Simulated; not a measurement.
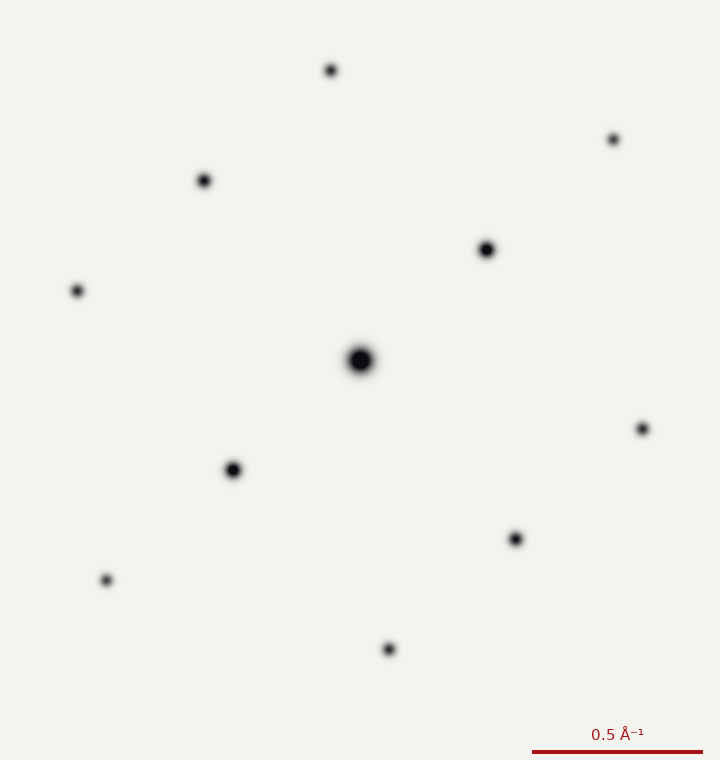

The pattern is a kinematic simulation for 100 kV electrons (no multiple scattering; isotropic B = 0.5 Å²).

It belongs to Fe₃Co, space group Fm-3m (No. 225), a = 5.70 Å. Structure: coordinates from a relaxation with DFT PBE, scalar-relativistic, plane waves, PAW; the starting structure was generated, so it need not be a known form of this composition.

```csv
atom,site,symmetry,x,y,z
Fe,8c,-43m,0.2500,0.7500,0.7500
Fe,4b,m-3m,0.5000,0.0000,0.0000
Co,4a,m-3m,0.0000,0.0000,0.0000
```

Question: Measure the pattern against the scale bar and name the zone.

Answer: The spots form a rectangular net whose two shortest vectors correspond to d = 2.01 Å and 1.42 Å, 90.0° apart. They index as 2 -2 0 and 0 0 4, so the zone axis is ±[110] (or an equivalent direction of <110>).

Question: List the strongest reflections.

Answer: Strongest reflections with d > 1.01 Å, one of each family (|F|² from tabulated Gaussian fits of the electron scattering factors, times a small damping for the curvature of the Ewald sphere):

| hkl | d (Å) | I (strongest = 100) |
| --- | --- | --- |
| 2 -2 0 | 2.014 | 100 |
| 0 0 4 | 1.424 | 48 |
| 2 -2 4 | 1.163 | 28 |

Time and hardware: the PBE cell relaxation behind this (4 atoms in its input) took 37 s on one thread of Arm Neoverse V2, with a peak memory of 0.5 GiB. Launch command: `dft run input.yaml --threads 1 --pin off --max-ram 2560MiB --backend cpu --events-out ev --progress --plain --runs-dir out`. The host was shared, and the program was a development build.
